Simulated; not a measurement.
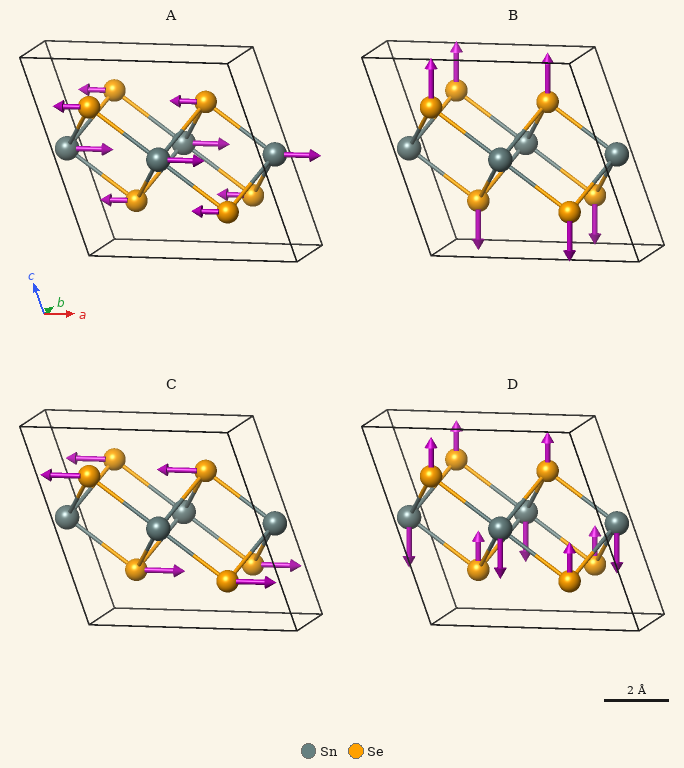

Four optical modes of crystalline SnSe₂ (a generated structure) at the zone centre, in no order (one member of each degenerate set). The purple arrows give the relative displacements of the atoms. Style: ball-and-stick. Shown: the conventional cell (2 times the calculation's cell), from a free direction. Lengths and directions refer to the drawn axes.

Theory: DFT PBE+D3(BJ), scalar-relativistic, plane waves, PAW. (plane-wave cutoff 420 eV; k-point mesh 12 × 12 × 6; occupations gaussian; smearing width 0.01 eV; no spin polarisation)

Frequencies are those without the non-analytic (LO–TO) term.

### Rank the modes by frequency, softest first.

C (101 cm⁻¹), A (143 cm⁻¹), B (184 cm⁻¹), D (244 cm⁻¹). C, doubly degenerate: The Sn atoms stay at rest; atoms of one kind move against one another, with no net shift of their sublattice; it stretches short Se–Sn bonds (2.73 Å). A, doubly degenerate: The Sn sublattice moves against the Se sublattice, along a; it stretches short Se–Sn bonds (2.73 Å); the kinetic energy is shared as Sn 57 %, Se 43 %. B, A_g: The Sn atoms stay at rest; all motion is along [1 0 3]; atoms of one kind move against one another, with no net shift of their sublattice. D, B_u: The Sn sublattice moves against the Se sublattice, along [1 0 3]; the kinetic energy is shared as Sn 57 %, Se 43 %.

Cost: the PBE+D3(BJ) phonon run behind this needed 31 min (wall time) on one thread of Arm Neoverse V2, with a peak memory of 1.8 GiB. Launch command: `dft run input.yaml --threads 1 --pin off --max-ram 2560MiB --backend cpu --events-out ev --progress --plain --runs-dir out`. The host was shared, so the time is rough. The program was a development build.
